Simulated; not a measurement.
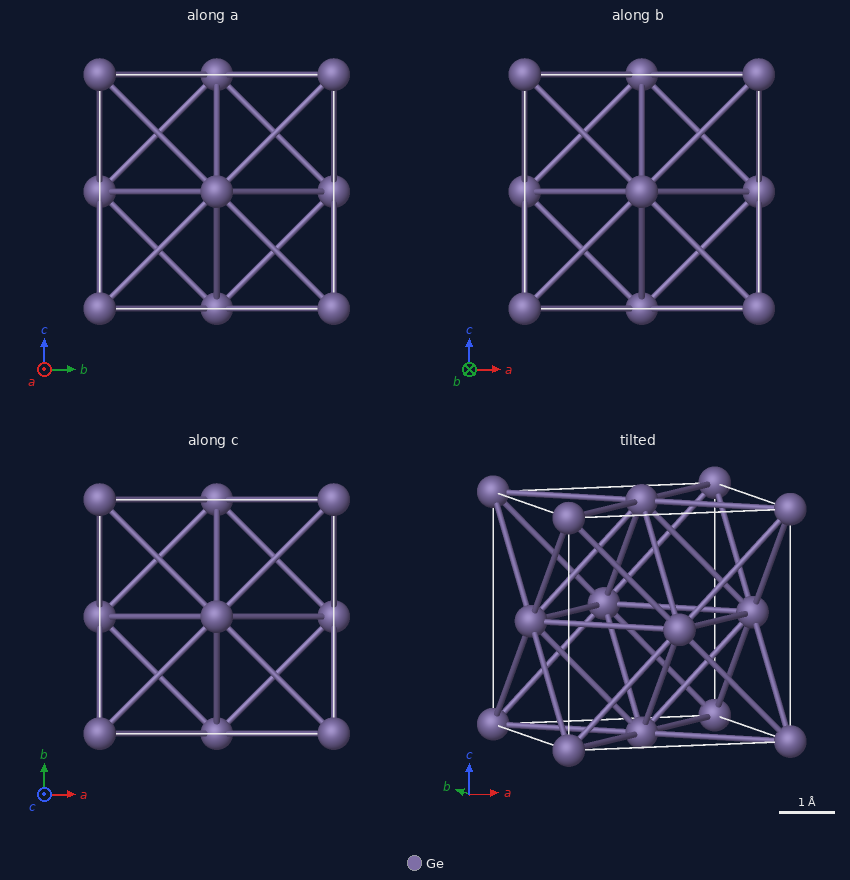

Structure drawing (ball-and-stick), viewed along the a axis, along the b axis, along the c axis and slightly off an axis. Thin lines show the conventional unit cell, with boundary atoms drawn in all their periodic places.

Lattice parameters: a = 4.279 Å, b = 4.279 Å, c = 4.279 Å, α = 90.00°, β = 90.00°, γ = 90.00°.

> Convert the drawing into a table of Wyckoff sites.

Space group Fm-3m (No. 225).
| atom | site | x | y | z |
| --- | --- | --- | --- | --- |
| Ge | 4a | 0.0000 | 0.0000 | 0.0000 |

Its origin is a structure type filled with this element by a generator (whether the element takes this form wasn't checked). Earlier steps of the study may have refined or changed the cell and positions. It was run through an electronic-structure code as a DFT input.

The run behind this took 24 s (wall time) on one thread (processor not recorded). The command was `dft run input.yaml --threads 1 --pin off --max-ram 2048MiB --backend cpu --events-out ev --progress --plain --runs-dir out`. The program was a development build.
